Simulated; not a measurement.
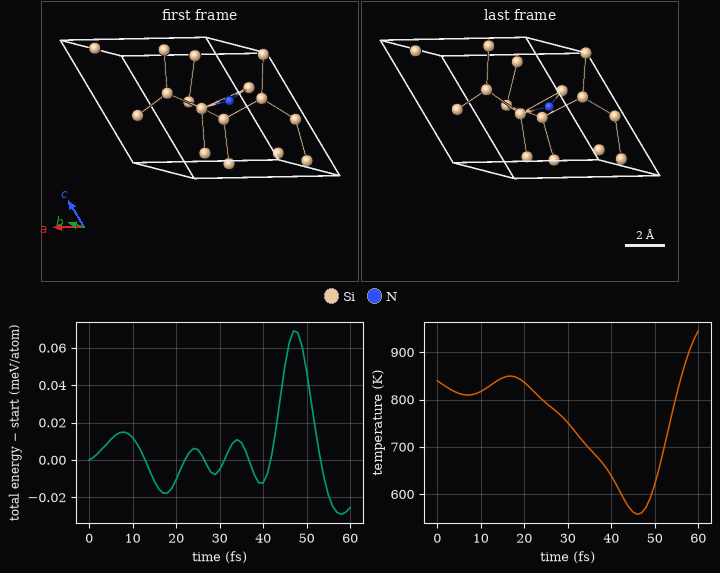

A Born-Oppenheimer molecular dynamics run of Si with an interstitial N (17 atoms in the cell), 60 fs long. It starts from the last geometry of an earlier run, with fresh velocities. A ball-and-stick model of the reduced simulation cell, seen from a free direction. Bonds to atoms that aren't drawn are left out. Lengths and directions refer to the drawn axes.

Computed with an electronic-structure code, DFT PBE, scalar-relativistic, plane waves, PAW. Run with plane-wave cutoff 420 eV; k-point mesh 2 × 2 × 2; Fermi-Dirac smearing 0.02 eV; spin collinear; low-accuracy preset; constant energy (NVE); velocities drawn for 840 K; time step 1 fs.

### How well is the energy conserved, and can the run be trusted?

The total energy stays between −0.029 and 0.069 meV per atom of its start. A straight-line fit has a slope that amounts to +0.0064 meV per atom over 60 fs (under 0.1 % of the mean kinetic energy), and the ripple about it is 0.2 % of the kinetic energy's fluctuation. With a drift under 2 % and a ripple under 7 %, the integration is accurate. Over the second half the temperature averages 699 K (spread ±110 K). The potential energy in the second half lies on average 17.1 meV per atom above the first frame.

Limits of the set-up: the k-point mesh may be coarse for a cell with partly filled bands; the program's low-accuracy preset was used; the periodic images lie only 7.7 Å apart, so the values are limited by the cell's size.

PAW datasets: the set soft_1.

Run time: the PBE dynamics run behind this (17 atoms in its input) took 20 min on one thread of Arm Neoverse V2, with a peak memory of 0.68 GiB. Command: `dft run input.yaml --threads 1 --pin off --max-ram 3072MiB --backend cpu --events-out ev --progress --plain --runs-dir out`. The host was shared with other jobs. The program was a development build.
